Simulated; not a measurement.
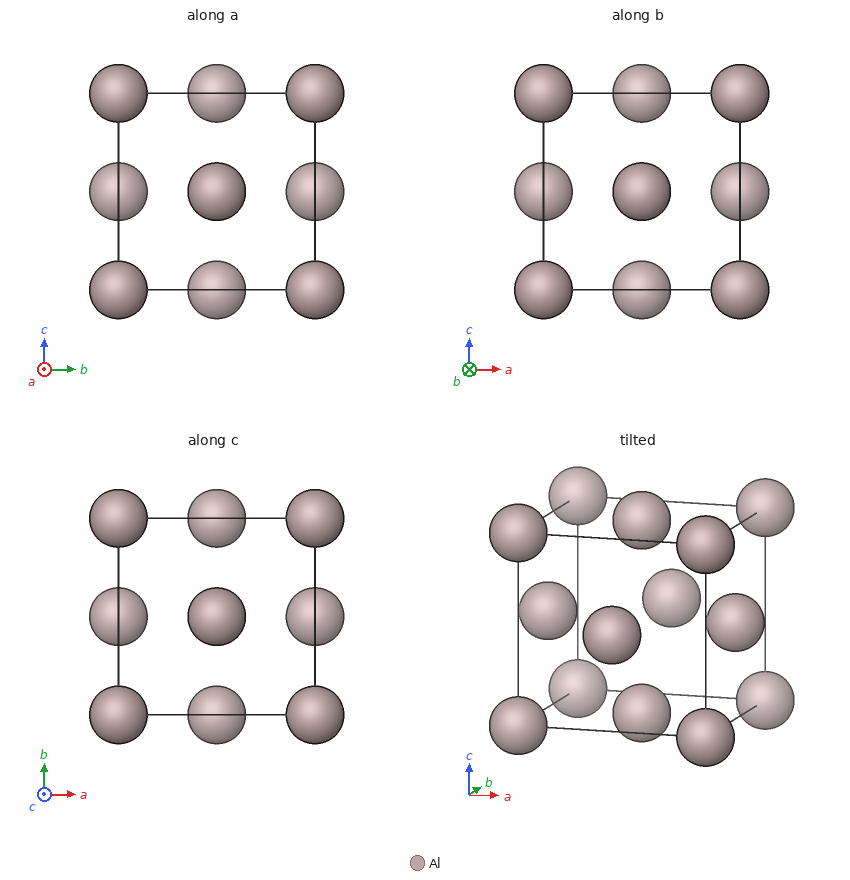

Spheres-only representation of a periodic structure, projected along the a axis, along the b axis, along the c axis and slightly off an axis. The box is the conventional unit cell; atoms on or close to its faces, edges and corners are drawn wherever they repeat.

Lattice parameters: a = 4.042 Å, b = 4.042 Å, c = 4.042 Å, α = 90.00°, β = 90.00°, γ = 90.00°. Put a along x and b in the xy plane.

Reconstruct the structure as a POSCAR file.

Answer.
```
Al
1.0
     4.042    0.000    0.000
     0.000    4.042    0.000
     0.000    0.000    4.042
Al
4
Direct
  0.5000 0.5000 0.0000
  0.5000 0.0000 0.5000
  0.0000 0.5000 0.5000
  0.0000 0.0000 0.0000
```

The structure was taken from a structure type filled with this element by a generator (whether the element takes this form wasn't checked). Atoms and cell were optimised with DFT PBE, scalar-relativistic, plane waves, PAW.

Time and hardware: the PBE cell relaxation behind this took 37 s of wall time on one thread of Arm Neoverse V1, with a peak memory of 0.54 GiB. The host was shared with other jobs. The program was a development build.
